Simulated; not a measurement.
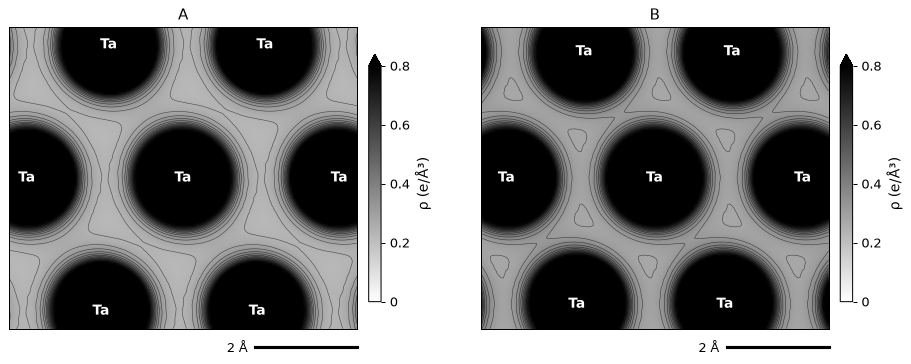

Ta. The valence charge density (pseudo) of two cells that differ in size, on the (11̄0) plane of each (indices in the axes of the calculation cell), at one length scale and on one colour scale: A has 20.8 Å³ an atom and B 17.7.

All numbers below come from DFT, BLYP, plane waves (420 eV) with PAW, scalar-relativistic.

The density is the valence pseudo-density of a PAW calculation; it isn't the true density close to the nuclei.

The larger cell:

```
CELL_PARAMETERS angstrom
-3.65663 3.65729 1.49962
3.65729 -3.65663 1.49962
1.89776 1.89776 -1.49841
ATOMIC_POSITIONS crystal
Ta 0.99995 0.00005 0.00000
Ta 0.75005 0.24995 0.50000
```

The smaller cell: a = 5.105 Å, b = 5.105 Å, c = 2.914 Å, α = 97.80°, β = 97.80°, γ = 147.66°.

**What changes from the larger cell to the smaller?**

From the larger cell to the smaller, the shortest Ta–Ta contact goes from 3.00 to 2.84 Å, and the density at its midpoint from 0.26 to 0.32 e/Å³; the pressure goes from −12 to 17 GPa.

Of two timed runs behind this (BLYP equation of state; inputs of 2 atoms), the shorter took 17 s of wall time and the longer 18 s, on 2 threads (processor not recorded). The program was a development build.
